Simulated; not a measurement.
Si, as given below.

```
Si
1.0
     3.81486    0.00000    0.00000
     0.00000    3.81486    0.00000
     0.00000    0.00000    3.81486
Si
4
Direct
  0.00000 0.00000 0.00000
  0.00000 0.50000 0.50000
  0.50000 0.00000 0.50000
  0.50000 0.50000 0.00000
```

Basis of the simulation: the end point of a relaxation with the program, DFT, LDA (PW92), plane waves (420 eV) with PAW, scalar-relativistic; the starting structure was generated, so it need not be a known form of this composition.

Predict the first 5 clear peaks of the X-ray G(r) with σ = 0.10 Å, and name the atom pairs.

1. 2.70 Å: Si–Si at 2.70 Å
2. 3.81 Å: Si–Si at 3.81 Å
3. 4.67 Å: Si–Si at 4.67 Å
4. 5.40 Å: Si–Si at 5.40 Å
5. 6.03 Å: Si–Si at 6.03 Å

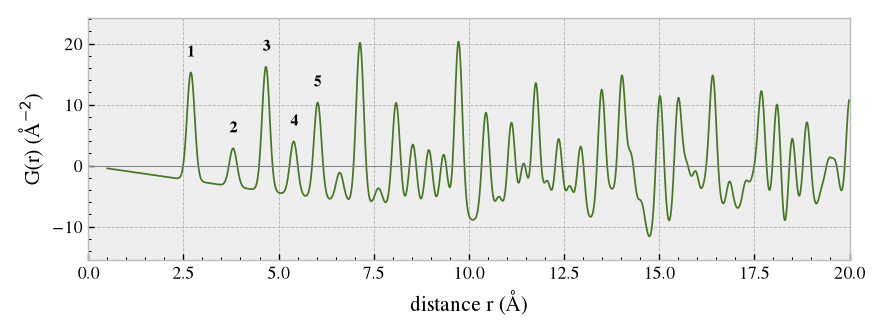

Computed X-ray G(r), with each pair weighted by the product of the atomic numbers (X-ray weights at Q = 0) and a uniform peak width σ = 0.10 Å, damped by exp(−(Q_damp r)²/2) with Q_damp = 0.020 Å⁻¹. No termination ripples are included.

Run time: the run behind this took 1.5 s of wall time on 2 threads of Arm Neoverse V2. The host was shared with other jobs. The program was a development build.
